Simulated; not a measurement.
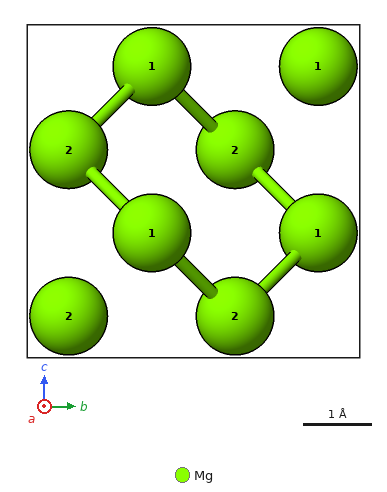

Figure 1. The structure as given in the input (ball-and-stick view of the cell 4 times as large as that of the calculation, set on its symmetry axes, along the a axis; atoms are numbered from 1 in the order of the input). An atom can appear more than once, as a periodic image. Near neighbours in the periodic cell (some may lie outside the picture): Mg has 4 Mg at 2.14 Å.

**Mg: band-structure calculation**

System: Mg (2 atoms in the cell).
Method: DFT, LDA, all-electron LAPW, scalar-relativistic, no spin polarisation.

Its volume is 0.40 times that of the source entry. It belongs to a series of runs on one base structure; here: volume scaled by 0.4, LAPW. Figures and captions count atoms from 1; the log counts them from 0 in places.

## The input
```yaml
crystal:
  lattice:
    - [0.0, 2.467172814, 2.467172814]
    - [2.467172814, 0.0, 2.467172814]
    - [2.467172814, 2.467172814, 0.0]
  atoms:
    - { symbol: Mg, position: [-0.125, -0.125, -0.125] }
    - { symbol: Mg, position: [0.125, 0.125, 0.125] }
kpoints:
  mp_grid: { grid: [12, 12, 12] }
  band_path:
    path:
      - [0.0, 0.0, 0.0]
      - [0.5, 0.0, 0.5]
      - [0.625, 0.25, 0.625]
      - [0.375, 0.375, 0.75]
      - [0.0, 0.0, 0.0]
      - [0.5, 0.5, 0.5]
      - [0.5, 0.25, 0.75]
      - [0.5, 0.0, 0.5]
    npoints: 8
scf:
  occupations: { method: fermi_dirac, width: 0.08 }
hamiltonian:
  xc: lda
  pseudopotentials: { kind: all_electron, lapw: { basis_error: 0.001 } }
output:
  forces: true
  stress: true
  eigenvalues: true
  populations: true
  dos: { projected: true, de: 0.2, e_range: [-14, 8] }
```

Machine: 1 thread of Arm Neoverse V2, 112 GiB of memory available, shared host.

Launched with:
```bash
dft run input.yaml --threads 1 --pin off --max-ram 2048MiB --backend cpu --events-out ev --progress --plain --runs-dir out
```

## Log
```
Mg: projections on atomic orbitals take those of the free atom 1s2 2s2 2p6 3s2, of charge +0.00 (hamiltonian.pseudopotentials.projection_atoms)
LAPW: plane waves up to 9.096 Å⁻¹, error target 1.0e-3 eV per atom; small_component_spin mean_spin; Mg in spheres of 1.068 Å, 10 of its electrons in bands, Dirac shells [] (how accurate: hamiltonian.pseudopotentials.lapw.basis_error, Limitations)
Engine: dft, aarch64-unknown-linux-gnu
Pseudopotentials: kind: all_electron
Pseudopotential: Mg, LAPW, valence charge 10, lapw/all_electron/scalar/gaussian/Mg, Koelling and Harmon's equation, gaussian nucleus
Functional definition: SPW92
  exchange = slater_x
  correlation = pw_c
Crystal: 2 atoms, lattice volume = 30.035 Å³
Basis set: ecut = 315.2234084501493 eV, 387 PW (Γ), exchange–correlation at level 2
Bands: 14, of which v1, the nominal top of the filled ones, is band 10 counted from 1 (9 counted from 0)
Symmetry: 48 space group operations
Space group: Fd-3m (ITA 227), of the structure as read, at distance tolerance 3.1e-5 Å
k-points: 72 of 1728
Non-local potential: Mg, projectors of the file, none
Initial density: superposition of atomic densities (chi_scale 0.1, normalization cell)
Initial wavefunctions: plane waves of lowest kinetic energy (no species holds an atomic orbital)
Functional: x = slater, c = lda
iter 1 solved again at ethr=3.55e-4 eV; its pass at ethr=1.00e-1 eV (dr2=7.11e-2 eV) is discarded
SCF iter   1: F=—  HF=-10852.635383 eV  |F-HF|=—  |Δ(HF+E_count)|=         —  Δρ=1.32e-2  dr2=7.16e-2  ethr=3.55e-4  ⟨swp⟩=2.9  Hψ=6840  notcnv=0
preconditioner: auto → Kerker (q_TF=auto, 2.550 Å⁻¹)  [metal: Δε(μ)=0.148 eV  Ē_g=8.113 eV  σ=0.080 eV  W_gap=0.43  n_scr=14 (ndim 8)  ℏωp=13.6 eV  f_vac=0.000  D(μ)=0.69/eV (n_scr^D=0)]
SCF iter   2: F=—  HF=-10852.602669 eV  |F-HF|=—  |Δ(HF+E_count)|=   3.27e-2  Δρ=8.71e-3  dr2=3.32e-2  ethr=3.55e-4  ⟨swp⟩=2.0  Hψ=2612  notcnv=0
SCF iter   3: F=—  HF=-10852.584811 eV  |F-HF|=—  |Δ(HF+E_count)|=   1.79e-2  Δρ=2.57e-3  dr2=3.40e-3  ethr=1.66e-4  ⟨swp⟩=2.1  Hψ=2888  notcnv=0
iter 4 solved again at ethr=1.08e-6 eV; its pass at ethr=1.70e-5 eV (dr2=2.17e-4 eV) is discarded
SCF iter   4: F=—  HF=-10852.583823 eV  |F-HF|=—  |Δ(HF+E_count)|=         —  Δρ=6.48e-4  dr2=2.17e-4  ethr=1.08e-6  ⟨swp⟩=2.0  Hψ=4623  notcnv=0
the basis was enlarged: its passes take 60.6 KiB over the memory plan, 1 of 1 planned eigensolver slots
SCF iter   5: F=—  HF=-10852.583627 eV  |F-HF|=—  |Δ(HF+E_count)|=   1.96e-4  Δρ=1.54e-4  dr2=4.74e-6  ethr=1.08e-6  ⟨swp⟩=2.0  Hψ=2599  notcnv=0
SCF iter   6: F=—  HF=-10852.583628 eV  |F-HF|=—  |Δ(HF+E_count)|=   1.64e-6  Δρ=4.84e-5  dr2=4.90e-7  ethr=2.37e-8  ⟨swp⟩=2.1  Hψ=2607  notcnv=0
SCF iter   7: F=-10852.583628 eV  HF=-10852.583628 eV  |F-HF|=1.04e-10  |Δ(HF+E_count)|=   2.31e-7  Δρ=5.37e-6  dr2=4.63e-9  ethr=2.45e-9  ⟨swp⟩=2.2  Hψ=2615  notcnv=0
SCF 1 converged in 7 iterations: F = -10852.583628 eV  dr2 = 4.63e-9
NSCF: frozen V_eff on 57 k-points
SCF converged after 7 iterations
Free energy (F): -10852.583628 eV
Harris-Foulkes:  -10852.583628 eV  (|F-HF|=1.04e-10)
Internal energy: -10852.568896 eV  (E = F + TS)
E sigma→0 (E₀):  -10852.576262 eV
Entropy (-TS):   -0.014732 eV (-7.366 meV/atom)
Fermi energy:    9.345371 eV
--- Per-component energies (eV) ---
  E_band       = -656.356761
  E_kinetic    = 10889.428446
  E_xc         = -854.847341
  E_electrostatic = -20887.150001  (all electrons and nuclei)
  E_smearing   = -0.014732  (= −TS)
  E_closure    = 0.000000  (closes the sum)
  E_atoms      = -10854.956926  (free atoms, spherical and without spin; not in F)
  Σ components = -10852.583628   (vs F -10852.583628, Δ=0.00e0)
  Basis errors (estimates in eV, not in F): energy 4.4e-4 per atom: plane waves 4.1e-4 (2.5e-4 summed), levels above the bands 2.9e-41, relativity 7.2e-9, radial functions 2.7e-5, core shells 5.2e-12; eigenvalues (radial functions only) 9.6e-7; not estimated: angular momenta, meshes, grids; target (lapw.basis_error) 1.0e-3; muffin-tin radii Mg 1.068 Å
--- Forces (eV/Å), atoms counted from 1 ---
  atom   1  Mg    -0.00000000    -0.00000000    -0.00000000
  atom   2  Mg     0.00000000    -0.00000000    -0.00000000
  max |Σ_I F_I| component: 1.59e-18 eV/Å
--- Stress (GPa, compression-positive) ---
       62.397163      -0.000000      -0.000000
       -0.000000      62.397163       0.000000
       -0.000000       0.000000      62.397163
  P = ⅓ Tr σ = 62.3972 GPa (623.972 kbar)
--- Band table (eV; the first three rows and the last of 72) ---
  k-point 0: bands = ["-67.0693", "-66.7838", "-34.5506", "-34.5506", "-34.5506", "-34.1658", "-34.1658", "-34.1658", "0.4596", "15.7060", "15.7060", "15.7060", "16.3727", "16.3727"]
  k-point 1: bands = ["-67.0657", "-66.7874", "-34.5543", "-34.5543", "-34.5513", "-34.1665", "-34.1622", "-34.1622", "0.5898", "14.1919", "15.2760", "15.2760", "16.9818", "16.9818"]
  k-point 2: bands = ["-67.0552", "-66.7978", "-34.5643", "-34.5643", "-34.5536", "-34.1682", "-34.1527", "-34.1527", "0.9785", "12.1741", "14.8107", "14.8107", "17.6400", "17.6400"]
  k-point 71: bands = ["-66.9264", "-66.9264", "-34.6550", "-34.6550", "-34.3651", "-34.3651", "-34.0719", "-34.0719", "7.7514", "7.7514", "7.8529", "7.8529", "17.8336", "17.8336"]
--- Löwdin populations: 2 sites ---
  site symbol       q [e]
     0     Mg     11.5080
     1     Mg     11.5080
  spilling = 0.041002 (of n_electrons = 24.000000)
```

## File dos.tsv
```
# E-E_F[eV]	g_bin_mean(E)[states/eV]	N(E)
# format = dft-dos/2
# fermi_ev = 9.345371
# fermi_mp_grid = 12 12 12
# fermi_mp_shift = 0 0 0
# tetrahedron_fermi_ev = 9.405500
# g_bin_mean(E): the states in a bin one row spacing wide, centred on E, divided by that spacing. States that the method places at a single energy (under output.dos.method: tetrahedron, those of a tetrahedron whose four corners have one energy) are counted whole in the row whose bin holds that energy (on the edge of two bins, in the lower row). The sum of g_bin_mean over a run of rows, times the row spacing, is the number of states from half a spacing under the first of them to half a spacing over the last (a plain sum, not the trapezoid rule).
-14.000000	0.000000e0	1.600000e1
-13.800000	0.000000e0	1.600000e1
-13.600000	0.000000e0	1.600000e1
-13.400000	0.000000e0	1.600000e1
-13.200000	0.000000e0	1.600000e1
-13.000000	0.000000e0	1.600000e1
-12.800000	0.000000e0	1.600000e1
-12.600000	0.000000e0	1.600000e1
-12.400000	0.000000e0	1.600000e1
-12.200000	0.000000e0	1.600000e1
-12.000000	0.000000e0	1.600000e1
-11.800000	0.000000e0	1.600000e1
-11.600000	0.000000e0	1.600000e1
-11.400000	0.000000e0	1.600000e1
-11.200000	0.000000e0	1.600000e1
-11.000000	0.000000e0	1.600000e1
-10.800000	0.000000e0	1.600000e1
-10.600000	0.000000e0	1.600000e1
-10.400000	0.000000e0	1.600000e1
-10.200000	0.000000e0	1.600000e1
-10.000000	0.000000e0	1.600000e1
-9.800000	0.000000e0	1.600000e1
-9.600000	0.000000e0	1.600000e1
-9.400000	0.000000e0	1.600000e1
-9.200000	0.000000e0	1.600000e1
-9.000000	0.000000e0	1.600000e1
-8.800000	3.710715e-2	1.600099e1
-8.600000	9.768568e-2	1.601586e1
-8.400000	1.347687e-1	1.603995e1
-8.200000	1.631039e-1	1.606942e1
-8.000000	1.895180e-1	1.610504e1
-7.800000	2.083962e-1	1.614478e1
-7.600000	2.310121e-1	1.618861e1
-7.400000	2.509273e-1	1.623708e1
-7.200000	2.663741e-1	1.628873e1
-7.000000	2.834757e-1	1.634367e1
-6.800000	3.021886e-1	1.640222e1
-6.600000	3.174843e-1	1.646433e1
-6.400000	3.308479e-1	1.652914e1
-6.200000	3.457658e-1	1.659678e1
-6.000000	3.610906e-1	1.666745e1
-5.800000	3.766335e-1	1.674126e1
-5.600000	3.891135e-1	1.681787e1
-5.400000	4.017845e-1	1.689695e1
-5.200000	4.162374e-1	1.697867e1
-5.000000	4.415577e-1	1.706397e1
-4.800000	4.884960e-1	1.715640e1
-4.600000	4.875074e-1	1.725623e1
-4.400000	4.844922e-1	1.735203e1
-4.200000	4.768637e-1	1.744989e1
-4.000000	3.940660e-1	1.753539e1
-3.800000	4.723942e-1	1.761964e1
-3.600000	5.193923e-1	1.772151e1
-3.400000	5.494671e-1	1.782799e1
-3.200000	5.777899e-1	1.794074e1
-3.000000	5.886961e-1	1.805947e1
-2.800000	5.189183e-1	1.817015e1
-2.600000	4.852459e-1	1.826946e1
-2.400000	5.273049e-1	1.836816e1
-2.200000	6.602930e-1	1.848536e1
-2.000000	6.943174e-1	1.862558e1
-1.800000	6.563784e-1	1.876048e1
-1.600000	5.915013e-1	1.888634e1
-1.400000	5.853272e-1	1.900091e1
-1.200000	6.320273e-1	1.912307e1
-1.000000	6.612500e-1	1.925200e1
-0.800000	6.986971e-1	1.938902e1
-0.600000	7.106483e-1	1.952891e1
-0.400000	7.008460e-1	1.967197e1
-0.200000	7.131493e-1	1.981199e1
0.000000	7.272881e-1	1.995611e1
0.200000	7.500062e-1	2.010498e1
0.400000	7.320096e-1	2.025284e1
0.600000	7.406981e-1	2.039941e1
0.800000	7.890046e-1	2.055028e1
1.000000	8.320442e-1	2.071265e1
1.200000	8.472170e-1	2.088300e1
1.400000	8.817573e-1	2.105439e1
1.600000	9.227163e-1	2.123561e1
1.800000	9.499395e-1	2.142263e1
2.000000	9.898296e-1	2.161799e1
2.200000	9.448291e-1	2.181059e1
2.400000	9.160531e-1	2.199817e1
2.600000	8.832804e-1	2.217831e1
2.800000	8.247580e-1	2.234950e1
3.000000	7.637790e-1	2.250794e1
3.200000	7.251113e-1	2.265636e1
3.400000	7.389372e-1	2.280025e1
3.600000	7.657340e-1	2.295147e1
3.800000	7.717206e-1	2.310716e1
4.000000	7.626901e-1	2.325939e1
4.200000	7.827396e-1	2.341343e1
4.400000	8.049151e-1	2.357255e1
4.600000	8.603460e-1	2.373673e1
4.800000	9.095840e-1	2.391570e1
5.000000	9.265699e-1	2.409963e1
5.200000	9.296344e-1	2.428631e1
5.400000	9.625944e-1	2.447304e1
5.600000	1.025356e0	2.467193e1
5.800000	1.166499e0	2.488894e1
6.000000	1.295770e0	2.513714e1
6.200000	1.367900e0	2.540110e1
6.400000	1.133773e0	2.566544e1
6.600000	9.568550e-1	2.586472e1
6.800000	9.974136e-1	2.605767e1
7.000000	1.026103e0	2.626238e1
7.200000	9.527104e-1	2.646325e1
7.400000	8.038498e-1	2.663888e1
7.600000	8.614878e-1	2.679803e1
7.800000	1.340279e0	2.701744e1
8.000000	9.963126e-1	2.725676e1
```

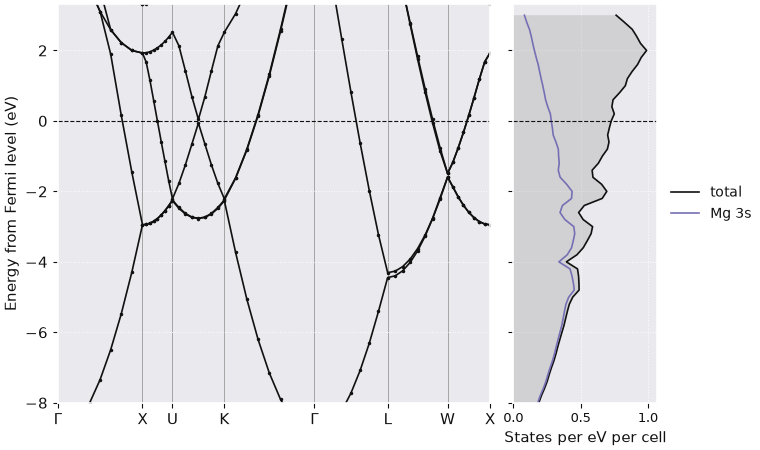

Figure 2. Band structure along Γ–X–U–K–Γ–L–W–X and density of states (projected on atomic shells), with energies from the Fermi level. Bands cross the Fermi level: a metal at this level of theory.

## Key numbers

```csv
quantity,value
outcome,converged
space group (tolerance 0.01 Å),Fd-3m (227)
electrons in bands,20
free energy,−10852.5836 eV
Fermi energy,9.345 eV
pressure,62.40 GPa
electronic character,metal
largest force (length of the vector),under 0.001 eV/Å
wall time,9.9 s
peak memory,0.29 GiB
```

## Notes

The cell is under a pressure of 62 GPa at this level, so it is not at its volume of zero pressure.
